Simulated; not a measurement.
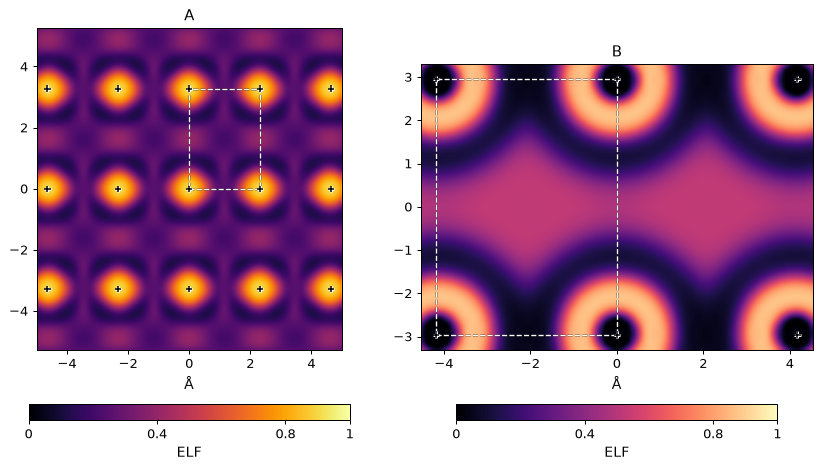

The ELF of 2 systems, each on a plane through atoms (crosses mark nuclei in the plane).

Method: DFT, BLYP, plane waves (420 eV) with PAW, scalar-relativistic.

System 1: Mn, the (101) plane of the conventional cell. Space group Pm-3m; set up as Mn, simple cubic; a generated structure, not necessarily the stable one; a base cell at its own volume; spin-polarised.

```
CELL_PARAMETERS angstrom
2.31883 0.00000 0.00000
0.00000 2.31883 0.00000
0.00000 0.00000 2.31883
ATOMIC_POSITIONS crystal
Mn 0.00000 0.00000 0.00000
```

System 2: Ba, the (011) plane of the conventional cell. Space group Pm-3m; set up as Ba, simple cubic; a generated structure, not necessarily the stable one; changed on purpose from its base cell (volume × 1.08).

```
Ba
1.0
     4.17743    0.00000    0.00000
     0.00000    4.17743    0.00000
     0.00000    0.00000    4.17743
Ba
1
Direct
  0.00000 0.00000 0.00000
```

**Which map belongs to which system?**

Panel A is system 1, Mn: the plane holds Mn. Mn–Mn (2.32 Å): the ELF is about 0.25 at the midpoint; no localised pair shows between them. Panel B is system 2, Ba: the plane holds Ba. Ba–Ba (4.18 Å): the ELF is about 0.05 at the midpoint: no shared electron pair shows on this line.

Cost: of two timed runs behind this (BLYP equation of state), the shorter needed 1.2 s of wall time and the longer 2.5 s, on 2 threads (processor not recorded). The program was a development build.
